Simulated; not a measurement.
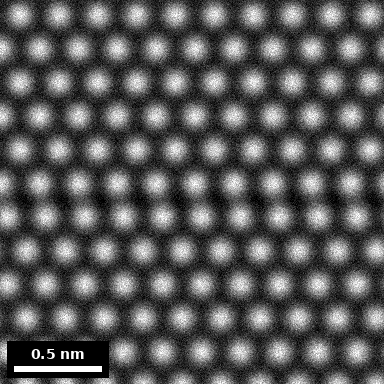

Integrated-DPC-like image of TmS (Fm-3m, No. 225) along [111]. Simulated as the projected potential of neutral atoms (B = 0.5 Å²) blurred by a 1.15 Å probe, the thin-sample limit of integrated differential phase contrast. Shot noise was added.

One planar defect was built into the perfect crystal by geometry alone, without relaxation. Host structure: the input geometry of an electronic-structure calculation (not necessarily at equilibrium); the starting structure was generated, so it need not be a known form of this composition.

> Where does the periodic pattern break, and how?

A planar fault (a stacking fault or antiphase boundary) runs horizontally about 11 Å below the top edge. The part above it is shifted along the boundary by 1/3 of the 2.23 Å repeat of the rows (0.7 Å to the right, the same as 1.5 Å to the left); both parts keep the same orientation.

Time and hardware: the calculation behind this (2 atoms in its input, 2 SCF iterations) took 4 s of wall time on 4 threads (processor not recorded). The program was a development build.
